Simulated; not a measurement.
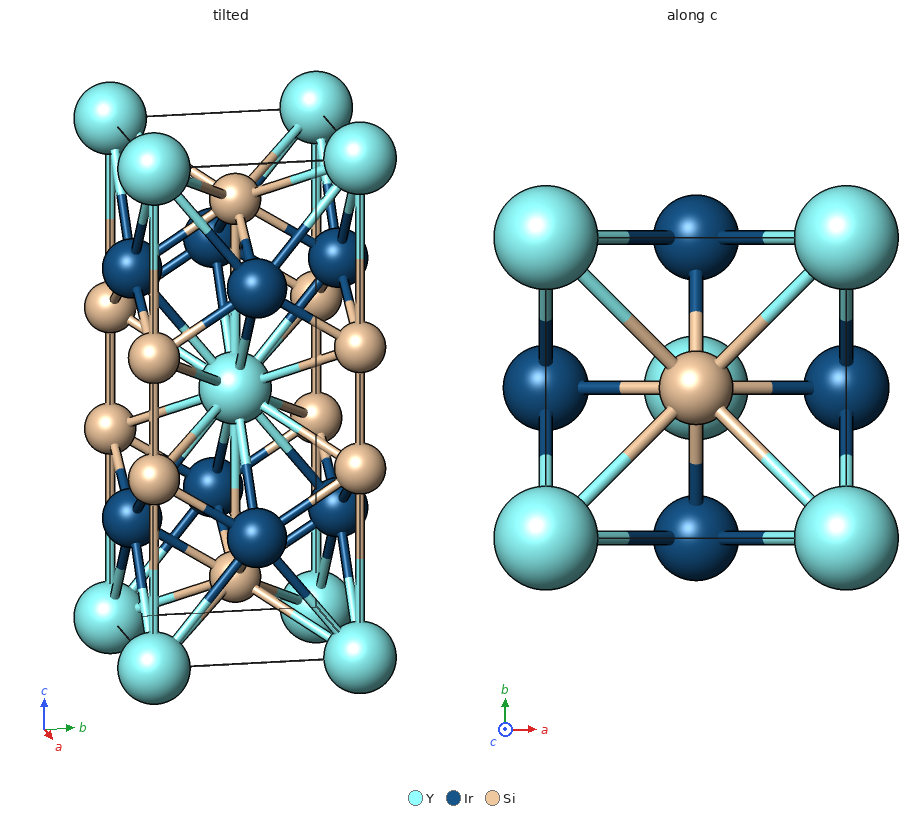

We look at a ball-and-stick model of the crystal slightly off an axis and along the c axis. The conventional unit cell is drawn as a box.

YSi2Ir2, ThCr₂Si₂ type, space group I4/mmm (No. 139), a = 4.081 Å, b = 4.081 Å, c = 9.975 Å, α = 90.00°, β = 90.00°, γ = 90.00°. The structure comes from a structure type known for this compound. Earlier steps of the study, as a rule a relaxation of our own, may have changed the cell and positions, so they can lie some per cent off the listed ones. It was run through an electronic-structure code as a DFT input.

This one geometry was computed with an electronic-structure code (DFT, plane waves, PAW) at four levels of theory: r2SCAN, PBE with spin-orbit coupling, PBEsol and LDA.

Question: Which level gives the highest pressure at this volume, and what does that say about its equilibrium volume?

Answer: Highest: PBE with spin-orbit coupling (-0.1 GPa), which points to the largest equilibrium volume. Lowest, with the smallest volume: LDA (-8.9 GPa). Levels within 0.5 GPa of each other can't be told apart.

Question: How does the band gap change with the level of theory?

Answer: All levels give a metal.

Question: Collect the results in a table.

Answer:
| level | cutoff (eV) | k-mesh of the run's cell | gap (eV) | pressure (GPa) |
| --- | --- | --- | --- | --- |
| r2SCAN | 500 | 10×10×10 | metal | -2.9 |
| PBE with spin-orbit coupling | 420 | 10×10×10 | metal | -0.1 |
| PBEsol | 420 | 10×10×10 | metal | -5.3 |
| LDA | 420 | 10×10×10 | metal | -8.9 |

Gaps are taken on the k-mesh, the band path or extra points of each run.

Wall-clock times with 5 atoms in the input: LDA single point, 5 s; PBEsol single point, 5.3 s; r2SCAN single point, 12 s; PBE single point with spin-orbit coupling, 46 s. They ran on 4 threads of Arm Neoverse V2. Launch command: `dft run input.yaml --threads 4 --pin off --max-ram 7168MiB --backend cpu --events-out ev --progress --plain --runs-dir out`. The times give a sense of scale, and aren't a controlled comparison. The hosts were shared with other jobs. The program was a development build.
